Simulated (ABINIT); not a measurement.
Single-point calculation of Al

System: Al (Cmmm, 1 atom in the cell).
Method: Kohn-Sham DFT of a periodic cell, PBE, JTH PAW PBE v2.0, no spin polarisation (ABINIT 10.8.3).

The structure was built on a prototype by a generator; it need not be a known phase. The geometry was changed: shear strain of 4 %.

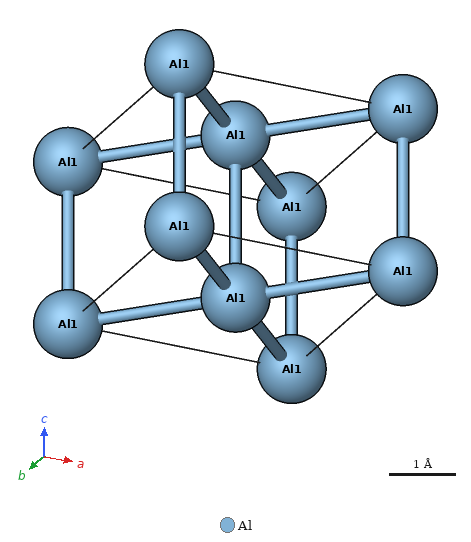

Fig. 1: The structure (ball-and-stick view of the cell 2 times as large as that of the calculation, set on its symmetry axes, seen at an oblique angle; atoms are numbered from 1 in the order of the input). Near neighbours in the crystal (not all of them lie inside the picture): Al has 6 Al at 2.72 Å.

Results in brief

```csv
quantity,value
outcome,converged
space group (tolerance 0.01 Å),Cmmm (65)
electrons treated,3
free energy,−56.9110 eV
Fermi energy,6.382 eV
gap on the k-point mesh,none (metallic)
pressure,0.22 GPa
largest force (length of the vector),under 0.001 eV/Å
hardware,"1 thread of Arm Neoverse V2, 24 GiB of memory available, shared host"
wall time,5.2 s
peak memory,0.08 GiB
```

Input file
```
# Pseudopotentials
pp_dirpath "./"
pseudos "Al.GGA_PBE-JTH.xml"

# Structure
acell 3*1.0 Angstrom
rprim
     2.7217600000     0.0544352000     0.0000000000
     0.0544352000     2.7217600000     0.0000000000
     0.0000000000     0.0000000000     2.7217600000
ntypat 1
znucl 13
natom 1
typat 1
xred
     0.0000000000     0.0000000000     0.0000000000
chkprim 0
chksymtnons 0
tolsym 1.0e-6

# Plane-wave basis
ecut 15.0
pawecutdg 30.0
pawxcdev 0

# k points
kptopt 1
ngkpt 10 10 10
nshiftk 1
shiftk 0.0 0.0 0.0

# Exchange and correlation
ixc 11

# Bands and occupations
nband 6
occopt 3
tsmear 0.05 eV

# SCF cycle
nstep 100
tolvrs 1.0e-9

# Output
iomode 3
prtwf 0
prtden 0
prteig 0
prtebands 0
```

Launched with:
```bash
abinit run.abi > log 2>&1
```

Log
```
.Version 10.8.3 of ABINIT
 Symmetries : space group Cm m m (# 65); Bravais oC (1-face-center ortho.)
================================================================================
 Values of the parameters that define the memory need of the present run
     intxc =       0    ionmov =       0      iscf =      17    lmnmax =       8
     lnmax =       4     mgfft =      18  mpssoang =       2    mqgrid =    3001
     natom =       1  nloc_mem =       2    nspden =       1   nspinor =       1
    nsppol =       1      nsym =       8    n1xccc =       1    ntypat =       1
    occopt =       3   xclevel =       2
       mpw =         389          nfft =        5832          nkpt =         186
 PAW method is used; the additional fine FFT grid is defined by:
   mgfftf=        27    nfftf =     19683
================================================================================
================================================================================

--------------------------------------------------------------------------------
------------- Echo of variables that govern the present computation ------------
--------------------------------------------------------------------------------
 -outvars: echo values of preprocessed input variables --------
            acell      1.8897261259E+00  1.8897261259E+00  1.8897261259E+00 Bohr
              amu      2.69815390E+01
          chkprim           0
      chksymtnons           0
             ecut      1.50000000E+01 Hartree
                       outvar_i_n : Printing only first  50 k-points.
              ixc          11
                       outvar_i_n : Printing only first  50 k-points.
         kptrlatt       10    0    0      0   10    0      0    0   10
          kptrlen      5.14338098E+01
            natom           1
            nband           6
            ngfft          18      18      18
          ngfftdg          27      27      27
             nkpt         186
            nstep         100
             nsym           8
           ntypat           1
                       prtocc : prtvol=0, do not print more k-points.
           occopt           3
        pawecutdg      3.00000000E+01 Hartree
         pawxcdev           0
           prtden           0
        prtebands           0
           prteig           0
            prtwf           0
            rprim      2.7217600000E+00  5.4435200000E-02  0.0000000000E+00
                       5.4435200000E-02  2.7217600000E+00  0.0000000000E+00
                       0.0000000000E+00  0.0000000000E+00  2.7217600000E+00
          spgroup          65
           tolsym      1.00000000E-06
           tolvrs      1.00000000E-09
           tsmear      1.83746611E-03 Hartree
            typat      1
           useylm           1
                       outvars : Printing only first  50 k-points.
            znucl       13.00000

================================================================================

 chkinp: Checking input parameters for consistency.

================================================================================
== DATASET  1 ==================================================================

--- !DatasetInfo
iteration_state: {dtset: 1, }
dimensions: {natom: 1, nkpt: 186, mband: 6, nsppol: 1, nspinor: 1, nspden: 1, mpw: 389, }
cutoff_energies: {ecut:  15.0, pawecutdg:  30.0, }
electrons: {nelect:   3.00000000E+00, charge:   0.00000000E+00, occopt:   3.00000000E+00, tsmear:   1.83746611E-03, }
meta: {optdriver: 0, ionmov: 0, optcell: 0, iscf: 17, paral_kgb: 0, }
...

 Exchange-correlation functional for the present dataset will be:
  GGA: Perdew-Burke-Ernzerhof functional - ixc=11
  J.P.Perdew, K.Burke, M.Ernzerhof, PRL 77, 3865 (1996)

 Real(R)+Recip(G) space primitive vectors, cartesian coordinates (Bohr,Bohr^-1):
 R(1)=  5.1433810  0.1028676  0.0000000  G(1)=  0.1945024 -0.0038900  0.0000000
 R(2)=  0.1028676  5.1433810  0.0000000  G(2)= -0.0038900  0.1945024  0.0000000
 R(3)=  0.0000000  0.0000000  5.1433810  G(3)=  0.0000000  0.0000000  0.1944246
 Unit cell volume ucvol=  1.3601047E+02 bohr^3
 Angles (23,13,12)=  9.00000000E+01  9.00000000E+01  8.77084743E+01 degrees

 Coarse grid specifications (used for wave-functions):

 getcut: wavevector=  0.0000  0.0000  0.0000  ngfft=  18  18  18
         ecut(hartree)=     15.000   => boxcut(ratio)=   2.00730

 Fine grid specifications (used for densities):

 getcut: wavevector=  0.0000  0.0000  0.0000  ngfft=  27  27  27
         ecut(hartree)=     30.000   => boxcut(ratio)=   2.05021

--- Pseudopotential description ------------------------------------------------
- pspini: atom type   1  psp file is ./Al.GGA_PBE-JTH.xml
 Pseudopotential format is: paw10
 basis_size (lnmax)=  4 (lmn_size=  8), orbitals=   0   0   1   1
 Spheres core radius: rc_sph= 1.90363307
 Shapefunction is SIN type: shapef(r)=[sin(pi*r/rshp)/(pi*r/rshp)]**2
 Radius for shape functions =  1.60786206
 Compensation charge density is not taken into account in XC energy/potential

  -1.09563711E+01                                ecore*ucvol(ha*bohr**3)
--------------------------------------------------------------------------------

================================================================================

--- !BeginCycle
iteration_state: {dtset: 1, }
solver: {iscf: 17, nstep: 100, nline: 4, wfoptalg: 10, }
tolerances: {tolvrs: 1.00E-09, }
...

     iter   Etot(hartree)      deltaE(h)  residm     nres2
 ETOT  1  -2.0813674903247    -2.081E+00 2.707E-01 1.037E-01
 ETOT  2  -2.0914607877146    -1.009E-02 8.174E-03 1.366E-02
 ETOT  3  -2.0914428558925     1.793E-05 8.121E-04 5.038E-04
 ETOT  4  -2.0914404398399     2.416E-06 6.430E-04 7.545E-06
 ETOT  5  -2.0914404103213     2.952E-08 1.107E-03 5.217E-08
 ETOT  6  -2.0914404101285     1.927E-10 6.367E-04 1.264E-09
 ETOT  7  -2.0914404100975     3.108E-11 5.444E-04 1.071E-11

 At SCF step    7       nres2   =  1.07E-11 < tolvrs=  1.00E-09 =>converged.

 Cartesian components of stress tensor (hartree/bohr^3)
  sigma(1 1)=  4.40779540E-06  sigma(3 2)=  0.00000000E+00
  sigma(2 2)=  4.40779540E-06  sigma(3 1)=  0.00000000E+00
  sigma(3 3)= -3.11193100E-05  sigma(2 1)= -2.22563955E-05

--- !ResultsGS
iteration_state: {dtset: 1, }
comment   : Summary of ground state results
lattice_vectors:
- [  5.1433810,   0.1028676,   0.0000000, ]
- [  0.1028676,   5.1433810,   0.0000000, ]
- [  0.0000000,   0.0000000,   5.1433810, ]
lattice_lengths: [   5.14441,    5.14441,    5.14338, ]
lattice_angles: [ 90.000,  90.000,  87.708, ] # degrees, (23, 13, 12)
lattice_volume:   1.3601047E+02
convergence: {deltae:  3.108E-11, res2:  1.071E-11, residm:  5.444E-04, diffor: null, }
etotal    :  -2.09144041E+00
entropy   :   0.00000000E+00
fermie    :   2.34545323E-01
cartesian_stress_tensor: # hartree/bohr^3
- [  4.40779540E-06,  -2.22563955E-05,   0.00000000E+00, ]
- [ -2.22563955E-05,   4.40779540E-06,   0.00000000E+00, ]
- [  0.00000000E+00,   0.00000000E+00,  -3.11193100E-05, ]
pressure_GPa:   2.1873E-01
xred      :
- [  0.0000E+00,   0.0000E+00,   0.0000E+00, Al]
cartesian_forces: # hartree/bohr
- [ -0.00000000E+00,  -0.00000000E+00,  -0.00000000E+00, ]
force_length_stats: {min:   0.00000000E+00, max:   0.00000000E+00, mean:   0.00000000E+00, }
...

 Integrated electronic density in atomic spheres:
 ------------------------------------------------
 Atom  Sphere_radius  Integrated_density
    1        1.90363          0.72781099

================================================================================

 ----iterations are completed or convergence reached----

 Mean square residual over all n,k,spin=   92.165E-08; max=  54.436E-05
 reduced coordinates (array xred) for    1 atoms
       0.000000000000      0.000000000000      0.000000000000
 rms dE/dt=  0.0000E+00; max dE/dt=  0.0000E+00; dE/dt below (all hartree)
    1       0.000000000000      0.000000000000      0.000000000000

 cartesian coordinates (angstrom) at end:
    1      0.00000000000000     0.00000000000000     0.00000000000000

 cartesian forces (hartree/bohr) at end:
    1     -0.00000000000000    -0.00000000000000    -0.00000000000000
 frms,max,avg= 0.0000000E+00 0.0000000E+00   0.000E+00  0.000E+00  0.000E+00 h/b

 cartesian forces (eV/Angstrom) at end:
    1     -0.00000000000000    -0.00000000000000    -0.00000000000000
 frms,max,avg= 0.0000000E+00 0.0000000E+00   0.000E+00  0.000E+00  0.000E+00 e/A
 length scales=  1.889726125908  1.889726125908  1.889726125908 bohr
              =  1.000000000000  1.000000000000  1.000000000000 angstroms
 Fermi (or HOMO) energy (hartree) =   0.23455   Average Vxc (hartree)=  -0.33731
 Eigenvalues (hartree) for nkpt= 186  k points:
 kpt#   1, nband=  6, wtk=  0.00100, kpt=  0.0000  0.0000  0.0000 (reduced coord)
  -0.11818    0.52735    0.52818    0.56594    0.56790    0.57143
      occupation numbers for kpt#   1
   2.00000    0.00000    0.00000    0.00000    0.00000    0.00000
 prteigrs : prtvol=0 or 1, do not print more k-points.

--- !EnergyTerms
iteration_state     : {dtset: 1, }
comment             : Components of total free energy in Hartree
kinetic             :  7.60236684635939E-01
hartree             :  1.66035536307057E-02
xc                  : -1.03536310888778E+00
Ewald energy        : -2.48294359978046E+00
psp_core            : -8.05553527014380E-02
local_psp           :  6.01311326281188E-02
PAW spherical_terms :  6.70635166924957E-01
internal            : -2.09125552354996E+00
'-kT*entropy'       : -1.80177386731839E-04
total_energy        : -2.09143570093669E+00
total_energy_eV     : -5.69108646668223E+01
...

--- !EnergyTermsDC
iteration_state     : {dtset: 1, }
comment             : '"Double-counting" decomposition of free energy'
band_energy         :  2.88191679683256E-01
Ewald energy        : -2.48294359978046E+00
psp_core            : -8.05553527014380E-02
xc_dc               :  3.45163386895941E-03
PAW spherical_terms :  1.80595406218946E-01
internal            : -2.09126023271074E+00
'-kT*entropy'       : -1.80177386731839E-04
total_energy_dc     : -2.09144041009747E+00
total_energy_dc_eV  : -5.69109928096151E+01
...

--- !EnergyTermsWithPAWCore
iteration_state     : {dtset: 1, }
comment             : 'Components of total free energy, including PAW core contributions'
Total energy        : -2.42808597664016E+02
Total energy DC     : -2.42808602373176E+02
Total energy (eV)   : -6.60715853488053E+03
Total energy DC (eV): -6.60715866302332E+03
...

 Cartesian components of stress tensor (hartree/bohr^3)
  sigma(1 1)=  4.40779540E-06  sigma(3 2)=  0.00000000E+00
  sigma(2 2)=  4.40779540E-06  sigma(3 1)=  0.00000000E+00
  sigma(3 3)= -3.11193100E-05  sigma(2 1)= -2.22563955E-05

-Cartesian components of stress tensor (GPa)         [Pressure=  2.1873E-01 GPa]
- sigma(1 1)=  1.29681818E-01  sigma(3 2)=  0.00000000E+00
- sigma(2 2)=  1.29681818E-01  sigma(3 1)=  0.00000000E+00
- sigma(3 3)= -9.15561710E-01  sigma(2 1)= -6.54805762E-01

== END DATASET(S) ==============================================================
================================================================================

 -outvars: echo values of variables after computation  --------
            acell      1.8897261259E+00  1.8897261259E+00  1.8897261259E+00 Bohr
           etotal     -2.0914404101E+00
            fcart     -0.0000000000E+00 -0.0000000000E+00 -0.0000000000E+00
            rprim      2.7217600000E+00  5.4435200000E-02  0.0000000000E+00
                       5.4435200000E-02  2.7217600000E+00  0.0000000000E+00
                       0.0000000000E+00  0.0000000000E+00  2.7217600000E+00
           strten      4.4077953966E-06  4.4077953966E-06 -3.1119310021E-05
                       0.0000000000E+00  0.0000000000E+00 -2.2256395488E-05
 Calculation completed.
```
